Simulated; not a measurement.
Yb (Pm-3n, No. 223): the geometry relaxed with DFT, PBEsol, plane waves (420 eV) with PAW, scalar-relativistic; the starting structure was generated, so it need not be a known form of this composition.

```
Yb
1.0
     6.42125    0.00000    0.00000
     0.00000    6.42125    0.00000
     0.00000    0.00000    6.42125
Yb
8
Cartesian
  0.0000 0.0000 0.0000
  3.2106 3.2106 3.2106
  1.6053 0.0000 3.2106
  4.8159 0.0000 3.2106
  3.2106 1.6053 0.0000
  3.2106 4.8159 0.0000
  0.0000 3.2106 1.6053
  0.0000 3.2106 4.8159
```

Q: What will a HAADF-like image along [211] show? Simulated incoherent Z contrast: every atom adds Z^1.7 spread by a probe of 0.62 Å full width; channelling and multiple scattering are left out. The probe carries 15 % of its weight in a tail 2.5 times as wide. A slight drift was added.

A: The columns repeat on a rectangular net of 3.71 × 4.54 Å (plane group p2mg). The brightest columns hold 2 Yb per repeat; in falling brightness follow 1 Yb (about 50 %). Brightness is counted from the darkest point of the image. The closest visible columns (Yb and Yb) are 1.14 Å apart in projection. Along the beam the structure repeats every 15.73 Å (by the cell; the image doesn't show it).

```tsv
column	atoms along the beam per repeat	peak brightness
Yb	2 Yb	100 %
Yb	1 Yb	50 %
```

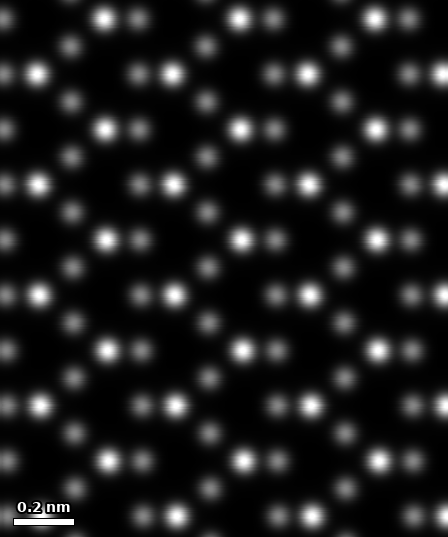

The simulated image.

Timing: the PBEsol relaxation behind this (8 atoms in its input) took 33 s of wall time on 4 threads of Intel Xeon 6975P-C (Granite Rapids), with a peak memory of 1.2 GiB. Command: `dft run input.yaml --threads 4 --pin off --max-ram 8192MiB --backend cpu --events-out ev --progress --plain --runs-dir out`. The host was shared, so the time is rough. The program was a development build.
